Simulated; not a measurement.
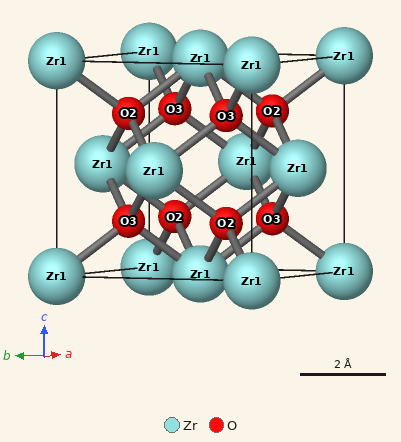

*The input geometry (ball-and-stick view of the cell 4 times as large as that of the calculation, set on its symmetry axes, seen at an oblique angle; atoms are numbered from 1 in the order of the input).*

## ZrO2: single-point calculation

- system: ZrO2 (Fm-3m, 3 atoms in the cell)
- method: DFT, HSE06, plane waves, PAW, no spin polarisation (unnamed code)

The structure was built on a prototype by a generator. The geometry comes from this level: r2SCAN. Figures and captions count atoms from 1; the log counts them from 0 in places.

### The input
```yaml
crystal:
  lattice:
    - [0.0, 2.5447135875, 2.5447135875]
    - [2.5447135875, 0.0, 2.5447135875]
    - [2.5447135875, 2.5447135875, 0.0]
  atoms:
    - { symbol: Zr, position: [0.0, 0.0, 0.0] }
    - { symbol: O, position: [0.25, 0.25, 0.25] }
    - { symbol: O, position: [0.75, 0.75, 0.75] }
kpoints:
  mp_grid: { grid: [6, 6, 6] }
  band_path:
    path:
      - [0.0, 0.0, 0.0]
      - [0.5, 0.0, 0.5]
      - [0.625, 0.25, 0.625]
      - [0.375, 0.375, 0.75]
      - [0.5, 0.5, 0.5]
      - [0.5, 0.25, 0.75]
      - [0.0, 0.5, 0.5]
    npoints: 1
hamiltonian:
  xc: hse06
scf:
  occupations: { method: fixed }
  n_extra_bands: 4
output:
  forces: true
  stress: true
  eigenvalues: true
```

Run on 4 threads of Arm Neoverse V1, 24 GiB of memory available, shared host.

Launched with:
```bash
dft run input.yaml --threads 4 --pin off --max-ram 5529MiB --backend cpu --events-out ev --progress --plain --runs-dir out
```

### The program's output
```
Warning: output.stress: scf.convergence.dr2_threshold = 1e-7 eV (the SCF's general default) is looser than the 3e-10 eV advised for a printed stress (1e-10 eV for each atom of the cell: 3). What an SCF threshold leaves in a stress goes as its square root, and in the free energy as the threshold itself, and one threshold admits the most on a small cell: of the crystals measured, under no hybrid functional and no lock of the moments, on runs that ended without the residual-converged pass, on stresses that held no estimate of that error, the worst erred by over 100 MPa in a component at 1e-7 eV an atom and by under 5 at 1e-10. Set scf.convergence.dr2_threshold to 3e-10 eV or tighter. The threshold is an SCF's pass mark: one that does not reach it within its budget of iterations ends unconverged, or closes short of it on a stop that the run arms, and scf.convergence.dr2_threshold's page says what that costs each kind of run
Warning: output.stress: scf.exx.energy_threshold = 1e-6 eV is looser than the 3e-8 eV advised for a stress under a hybrid functional (1e-8 eV for each atom of the cell: 3). Every SCF of the exchange loop can meet its threshold on dr2 while the loop round them stops early: no threshold on dr2 bounds what that leaves in the stress. Set scf.exx.energy_threshold to 3e-8 eV or tighter. The threshold is the loop's pass mark: a loop that does not reach it within its budget of cycles ends unconverged, and scf.exx.energy_threshold's page has the law
scf.n_extra_bands = 4 over 12 filled bands (N_el = 24.0): the run solves 16 bands
Engine: dft, aarch64-unknown-linux-gnu
Pseudopotentials: kind: paw
Pseudopotential: Zr, paw, valence charge 12, recommended cutoff 420 eV (normal), Zr.paw
Pseudopotential: O, paw, valence charge 6, recommended cutoff 420 eV (normal), O.paw
Functional definition: HSE06
  parameter a = 0.25
  parameter omega = 0.11/bohr
  exchange = pbe_x - a*pbe_x_sr(omega) + a*exact_x_sr(omega)
  correlation = pbe_c
davidson cushion auto → on  (no smearing: the cushion is to keep the highest requested band from converging to the state above it; pin scf.eigensolver.cushion to override)
Crystal: 3 atoms, lattice volume = 32.957 Å³
Basis set: ecut = 420 eV, 645 PW (Γ), exchange–correlation on 50×50×50 points (8 copies of the dense FFT grid, shifted against one another)
Bands: 16, of which v1, the nominal top of the filled ones, is band 12 counted from 1 (11 counted from 0)
Symmetry: 48 space group operations
Space group: Fm-3m (ITA 225), of the structure as read, at distance tolerance 3.2e-5 Å
k-points: 16 of 216
Non-local potential: Zr, projectors of the file, l = 0: 3, l = 1: 2, l = 2: 2, l = 3: 2
Non-local potential: O, projectors of the file, l = 0: 2, l = 1: 2, l = 2: 1
PAW form: soft (Blöchl's): semilocal exchange-correlation on the pseudo side does not see the compensation charge
PAW frozen core: Zr, regenerated for the run's functional, and the local potential with it (the file was generated under x = pbe(κ = 0.804, μ = 0.2195149727645171), c = pbe(β = 0.06672455060314922))
PAW frozen core: O, regenerated for the run's functional, and the local potential with it (the file was generated under x = pbe(κ = 0.804, μ = 0.2195149727645171), c = pbe(β = 0.06672455060314922))
PAW one-centre angular grid: Zr, 590 points (default); XC on 64 Gauss nodes
PAW one-centre angular grid: O, 110 points (default); XC on 96 Gauss nodes
Initial density: superposition of atomic densities (neutral atoms: chi_scale 0, normalization atom), corrected by the library's trained network
Initial wavefunctions: pseudopotential atomic-orbital guess
Functional: x = pbe(κ = 0.804, μ = 0.2195149727645171), c = pbe(β = 0.06672455060314922), warm-up for x = pbe(κ = 0.804, μ = 0.2195149727645171) + 0.25 (exact − pbe) at short range (hse, ω = 0.20786987370883472 Å⁻¹), c = pbe(β = 0.06672455060314922); HSE06 as pw.x's `hse` composes it (authors' and Libxc's form: `xc: wpbeh`)
SCF iter   1: F=—  HF=-5323.814690 eV  |F-HF|=—  |Δ(HF+E_count)|=         —  Δρ=3.36e-3  dr2=2.88e-3  ethr=1.77e-3  ⟨swp⟩=5.8  Hψ=1152  notcnv=0
preconditioner: auto → none  [insulator: Δε(μ)=3.405 eV  Ē_g=17.272 eV  n_scr=14 (ndim 8)  ℏωp=30.3 eV  f_vac=0.022]
SCF iter   2: F=—  HF=-5323.816043 eV  |F-HF|=—  |Δ(HF+E_count)|=   1.35e-3  Δρ=3.08e-3  dr2=2.61e-3  ethr=1.20e-5  ⟨swp⟩=4.1  Hψ=915  notcnv=0
iter 3 solved again at ethr=2.60e-7 eV; its pass at ethr=1.09e-5 eV (dr2=6.24e-5 eV) is discarded
SCF iter   3: F=-5323.815455 eV  HF=-5323.815428 eV  |F-HF|=2.65e-5  |Δ(HF+E_count)|=   6.15e-4  Δρ=7.38e-4  dr2=5.80e-5  ethr=2.60e-7  ⟨swp⟩=3.1  Hψ=1279  notcnv=0
SCF 1 stopped early in 3 iterations: F = -5323.815455 eV  dr2 = 5.80e-5
  greatest PAW one-centre occupation: 0.995 electrons in one spin orbital (limit 2), on the Zr atom at site 0 (counted from 0), in its partial waves of l = 0
Initial density: handed on by an earlier stage of this run
Initial wavefunctions: those handed on with the density
Functional: x = pbe(κ = 0.804, μ = 0.2195149727645171) + 0.25 (exact − pbe) at short range (hse, ω = 0.20786987370883472 Å⁻¹), c = pbe(β = 0.06672455060314922); HSE06 as pw.x's `hse` composes it (authors' and Libxc's form: `xc: wpbeh`)
Exchange kernel: α = 0.2500, screened, ω = 0.2079 Å⁻¹, Wigner–Seitz truncation, v(0) = 1045.7138 eV·Å³, q-mesh 6×6×6, nearest image of the exchange supercell L = 21.59 Å, pair-density grid 15×15×15, without the augmentation charges, whose exchange is taken in its separable form by FFT convolution over the k-point mesh (sized by the pseudopotential files, 20×20×20 at the most), smooth part of the exact exchange by density-matrix convolution
Frozen-core exchange: fock
SCF iter   1: F=—  HF=-5326.033577 eV  |F-HF|=—  |Δ(HF+E_count)|=         —  Δρ=1.44e-2  dr2=1.09e-1  ethr=2.42e-6  ⟨swp⟩=6.1  Hψ=1291  notcnv=0
preconditioner: auto → none  [insulator: Δε(μ)=5.325 eV  Ē_g=19.897 eV  n_scr=14 (ndim 8)  ℏωp=30.3 eV  f_vac=0.022]
SCF iter   2: F=—  HF=-5326.002766 eV  |F-HF|=—  |Δ(HF+E_count)|=   3.08e-2  Δρ=1.11e-2  dr2=2.14e-2  ethr=2.42e-6  ⟨swp⟩=5.0  Hψ=1167  notcnv=0
SCF iter   3: F=—  HF=-5326.009127 eV  |F-HF|=—  |Δ(HF+E_count)|=   6.36e-3  Δρ=3.94e-3  dr2=3.38e-3  ethr=2.42e-6  ⟨swp⟩=4.0  Hψ=893  notcnv=0
SCF iter   4: F=—  HF=-5326.007884 eV  |F-HF|=—  |Δ(HF+E_count)|=   1.24e-3  Δρ=1.66e-3  dr2=6.39e-4  ethr=2.42e-6  ⟨swp⟩=3.0  Hψ=783  notcnv=0
SCF iter   5: F=—  HF=-5326.007721 eV  |F-HF|=—  |Δ(HF+E_count)|=   1.63e-4  Δρ=2.17e-4  dr2=2.01e-4  ethr=1.87e-6  ⟨swp⟩=3.0  Hψ=621  notcnv=0
SCF iter   6: F=—  HF=-5326.009352 eV  |F-HF|=—  |Δ(HF+E_count)|=   1.63e-3  Δρ=1.51e-3  dr2=6.78e-4  ethr=2.72e-8  ⟨swp⟩=5.0  Hψ=1026  notcnv=0
SCF iter   7: F=-5326.009146 eV  HF=-5326.009147 eV  |F-HF|=1.74e-6  |Δ(HF+E_count)|=   2.05e-4  Δρ=3.44e-5  dr2=5.04e-6  ethr=2.72e-8  ⟨swp⟩=5.0  Hψ=1051  notcnv=0
SCF 2 stopped early in 7 iterations: F = -5326.009146 eV  dr2 = 5.04e-6
  greatest PAW one-centre occupation: 0.993 electrons in one spin orbital (limit 2), on the Zr atom at site 0 (counted from 0), in its partial waves of l = 0
hybrid outer 1: dexx = +1.528e-2 eV, tail = 2.22e-5 eV
Exchange kernel: α = 0.2500, screened, ω = 0.2079 Å⁻¹, Wigner–Seitz truncation, v(0) = 1045.7138 eV·Å³, q-mesh 6×6×6, nearest image of the exchange supercell L = 21.59 Å, pair-density grid 15×15×15, without the augmentation charges, whose exchange is taken in its separable form by FFT convolution over the k-point mesh (sized by the pseudopotential files, 20×20×20 at the most), smooth part of the exact exchange by density-matrix convolution
Frozen-core exchange: fock
SCF iter   1: F=—  HF=-5326.009085 eV  |F-HF|=—  |Δ(HF+E_count)|=         —  Δρ=1.61e-4  dr2=8.20e-6  ethr=4.62e-7  ⟨swp⟩=3.0  Hψ=605  notcnv=0
preconditioner: auto → none  [insulator: Δε(μ)=4.983 eV  Ē_g=19.754 eV  n_scr=14 (ndim 8)  ℏωp=30.3 eV  f_vac=0.027]
SCF iter   2: F=—  HF=-5326.009082 eV  |F-HF|=—  |Δ(HF+E_count)|=   2.25e-6  Δρ=1.82e-5  dr2=1.17e-7  ethr=3.33e-8  ⟨swp⟩=3.0  Hψ=680  notcnv=0
SCF iter   3: F=—  HF=-5326.009083 eV  |F-HF|=—  |Δ(HF+E_count)|=   8.16e-7  Δρ=2.22e-5  dr2=1.76e-7  ethr=1.20e-10  ⟨swp⟩=4.0  Hψ=902  notcnv=0
SCF iter   4: F=-5326.009083 eV  HF=-5326.009083 eV  |F-HF|=2.01e-10  |Δ(HF+E_count)|=   5.34e-8  Δρ=1.47e-6  dr2=2.17e-9  ethr=1.20e-10  ⟨swp⟩=3.8  Hψ=802  notcnv=0
SCF 3 converged in 4 iterations: F = -5326.009083 eV  dr2 = 2.17e-9
  Residual-converged pass: ⟨swp⟩=3.0  Hψ=624  notcnv=0  max |occ|·‖R‖ = 2.3e-6 eV (tolerance 2.4e-6 eV)  dr2=2.18e-9  dr2_onsite=4.44e-11  max |Δocc| = 0.0e0
```

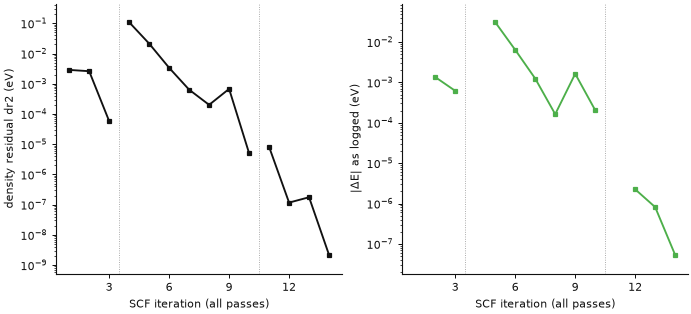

*Convergence of the self-consistent field: density residual dr2 and size of the energy change against the SCF iteration. The run starts with a semilocal functional; after that each stretch between dotted lines is one SCF of the hybrid functional between two exact rebuilds of the exchange operator by the outer loop. Early passes are stopped at a loose threshold.*

The passes take 3, 7 and 4 iterations.

```
hybrid outer 2: dexx = +9.021e-7 eV, tail = 8.80e-9 eV, Δε = 1.29e-3 eV (about 2.64e-5 eV left of the loop's levels)
NSCF: frozen V_eff on 7 k-points
hybrid SCF converged: 2 outer / 11 inner (+3 warm-up), last move |dexx| = 9.02e-7 eV, tail = 8.80e-9 eV
Stability not checked: this state was not tested for a lower state beside it, because the functional holds exact exchange (a hybrid, or Hartree-Fock), whose exchange loop this test does not read (fock_operator; see scf.lower_state_search)
Free energy (F): -5326.009083 eV
Frozen-core exchange: fock
Harris-Foulkes:  -5326.009083 eV  (|F-HF|=2.01e-10)
Internal energy: -5326.009083 eV  (E = F + TS)
E sigma→0 (E₀):  -5326.009083 eV
Fermi energy:    11.157681 eV
--- Per-component energies (eV) ---
  E_band       = -108.195443
  E_kinetic    = 689.067494
  E_local      = -1135.813491  (includes V_loc(G=0)·N_el)
  E_nonlocal   = 167.372596
  E_hartree    = 375.426930
  E_xc         = -250.269411
  E_vxc        = -304.671029  (∫ρ·V_xc dr)
  E_exx        = -70.930970  (= α·E_x^exact, valence–valence)
  E_paw        = -3261.714037  (= ΣΔE_a)
  E_vpaw       = -133.148570  (= ΣTr[D̂ρ^β])
  E_aug_tail   = 0.004984  (compensation charges beyond the density's cutoff)
  E_ewald      = -1838.705759
  E_core_change = -0.447419  (= ΣΔE_core)
  E_smearing   = -0.000000  (= −TS)
  E_closure    = 0.000001  (closes the sum)
  Σ components = -5326.009083   (vs F -5326.009083, Δ=-9.09e-13)
--- Forces (eV/Å), atoms counted from 1 ---
  atom   1  Zr    -0.00000000     0.00000000    -0.00000000
  atom   2  O      0.00000000     0.00000000    -0.00000000
  atom   3  O      0.00000000    -0.00000000    -0.00000000
  max |Σ_I F_I| component: 1.73e-18 eV/Å
--- Stress (GPa, compression-positive) ---
       -2.977236       0.000000      -0.000000
        0.000000      -2.977236       0.000000
        0.000000       0.000000      -2.977236
  P = ⅓ Tr σ = -2.9772 GPa (-29.772 kbar)
--- Band table (eV; the first three rows and the last of 16) ---
  k-point 0: bands = ["-39.7725", "-16.1688", "-16.1688", "-16.1688", "-8.7473", "-6.0324", "5.5028", "5.5028", "5.5028", "10.5685", "10.5685", "10.5685", "16.1375", "16.1375", "19.2749", "22.4828"]
  k-point 1: bands = ["-39.7594", "-16.3976", "-16.1901", "-16.1901", "-8.3371", "-6.2984", "5.7841", "5.7841", "6.2718", "9.9308", "10.1292", "10.1292", "16.5829", "16.5829", "19.9103", "21.6998"]
  k-point 2: bands = ["-39.7331", "-16.8042", "-16.2325", "-16.2325", "-7.7638", "-6.5087", "6.3598", "6.3598", "7.7425", "8.8955", "9.5224", "9.5224", "16.9332", "16.9332", "19.0841", "21.5612"]
  k-point 15: bands = ["-39.7025", "-16.8980", "-16.5606", "-16.3809", "-7.0711", "-6.6078", "5.4080", "6.8432", "8.1229", "9.0433", "9.6613", "10.9968", "16.9956", "17.6035", "18.8522", "19.5326"]
```

### File bands.tsv
```
# k_distance	band_0	band_1	band_2	band_3	band_4	band_5	band_6	band_7	band_8	band_9	band_10	band_11	band_12	band_13	band_14	band_15
# fermi_ev = 11.157681
# lock_threshold_ev = 1e-6
# [0, 0, 0] at k_distance = 0.000000
# [0.5, 0, 0.5] at k_distance = 1.234556
# [0.625, 0.25, 0.625] at k_distance = 1.671038
# [0.375, 0.375, 0.75] at k_distance = 2.427046
# [0.5, 0.5, 0.5] at k_distance = 3.183055
# [0.5, 0.25, 0.75] at k_distance = 4.056018
# [0, 0.5, 0.5] at k_distance = 5.436294
# levels_relative_to = fermi_ev
# free_energy_ev = -5326.009083
# largest_residual_norms_ev = 1.300e-4 2.905e-4 3.006e-4 3.011e-4 3.747e-4 3.198e-4 1.293e-3 1.916e-3 1.918e-3 1.575e-3 1.456e-3 1.458e-3 1.005e-3 6.554e-4 1.549e-3 2.017e-3
0.000000	-50.930198	-27.326474	-27.326474	-27.326474	-19.904963	-17.190093	-5.654877	-5.654877	-5.654877	-0.589226	-0.589226	-0.589226	4.979851	4.979851	8.117175	11.325147
1.234556	-50.860144	-28.212397	-27.535497	-27.535497	-18.477783	-17.548851	-6.374422	-3.451302	-3.451302	-1.603445	-1.603445	0.000000	5.375405	6.524590	7.505378	9.021180
1.671038	-50.861648	-28.037784	-27.752294	-27.495307	-18.268070	-17.758895	-5.717127	-3.934162	-3.341158	-2.361301	-1.308087	-0.354848	5.626016	6.503155	7.857955	8.407947
2.427046	-50.861648	-28.037784	-27.752294	-27.495307	-18.268070	-17.758895	-5.717127	-3.934162	-3.341158	-2.361301	-1.308087	-0.354848	5.626016	6.503155	7.857955	8.407947
3.183055	-50.877634	-28.145645	-27.411191	-27.411191	-18.886283	-17.481638	-4.521744	-4.521744	-2.740596	-2.716873	-1.810865	-1.810865	5.662021	5.662021	7.785755	10.349345
4.056018	-50.860140	-27.891284	-27.891284	-27.539611	-17.991763	-17.991763	-5.074427	-5.064328	-2.590023	-2.590023	-1.454838	-0.219774	6.075442	6.330670	7.969375	7.969375
5.436294	-50.860144	-28.212397	-27.535497	-27.535497	-18.477783	-17.548851	-6.374422	-3.451302	-3.451302	-1.603445	-1.603445	0.000000	5.375405	6.524590	7.505378	9.021180
```

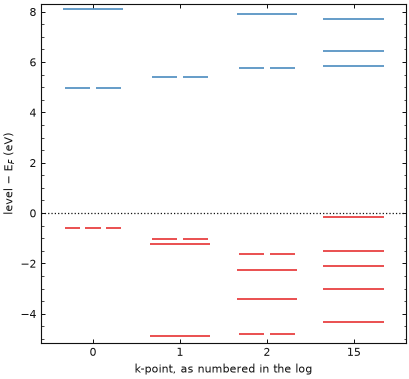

*Kohn–Sham levels near the Fermi level (dotted) at the few k-points that the log prints; levels within 0.02 eV of each other stand side by side.*

Among these points the highest filled and lowest empty levels are 5.14 eV apart; the gap on the full mesh, 4.98 eV, has an edge at a point that isn't printed.

### Key numbers

```tsv
quantity	value
outcome	converged
space group (tolerance 0.01 Å)	Fm-3m (225)
electrons treated	24
free energy	−5326.0091 eV
Fermi energy	11.158 eV
gap on the k-point mesh	4.98 eV
pressure	−2.98 GPa
largest force (length of the vector)	under 0.001 eV/Å
wall time	22 s (CPU time 81 s)
peak memory	1.1 GiB
```

### Notes

The program warns: the exchange loop's threshold is looser than advised for the stress; the SCF threshold is looser than advised for the printed stress.
